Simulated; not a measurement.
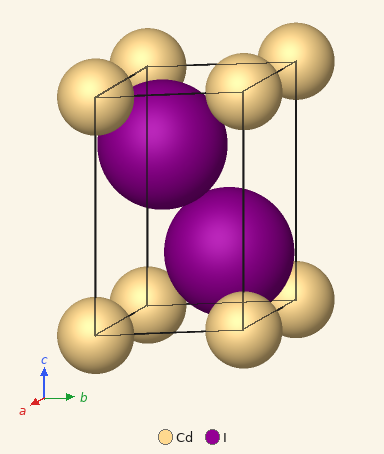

The image is a space-filling drawing of a crystal, viewed slightly off an axis. Atoms at the boundary of the conventional unit cell (the box) are drawn once for each face, edge or corner they touch.

CdI2, cadmium iodide (CdI₂, 1T) type, space group P-3m1 (No. 164), a = 4.247 Å, b = 4.247 Å, c = 6.895 Å, α = 90.00°, β = 90.00°, γ = 120.00°. It goes back to a structure type filled with these elements by a generator (whether the compound takes this form wasn't checked). Earlier steps of the study may have refined or changed the cell and positions. The program was used for an electronic-structure calculation on it.

This one geometry was computed with an electronic-structure code (DFT, plane waves, PAW) at three levels of theory: HSE06, PBE and r2SCAN.

How does the band gap change with the level of theory?

PBE: a gap of 2.33 eV, indirect; r2SCAN: a gap of 2.78 eV, indirect; HSE06: a gap of 3.28 eV, indirect.

Collect the results in a table.

| level | cutoff (eV) | k-mesh of the run's cell | gap (eV) | pressure (GPa) |
| --- | --- | --- | --- | --- |
| HSE06 | 420 | 6×6×4 | 3.28 | 0.8 |
| PBE | 420 | 12×12×4 | 2.33 | 1.6 |
| r2SCAN | 500 | 12×12×4 | 2.78 | 0.8 |

Gaps are taken on the k-mesh, the band path or extra points of each run.

Wall time of the runs with 3 atoms in the input: PBE single point, 14 s; r2SCAN single point, 39 s; HSE06 single point, 6.2 min. They ran on 2 threads of Arm Neoverse N1. Launch command: `dft run input.yaml --threads 2 --pin off --max-ram 2211MiB --backend cpu --events-out ev --progress --plain --runs-dir out`. Each time covers all that its run computed. The hosts were shared with other jobs. The program was a development build.
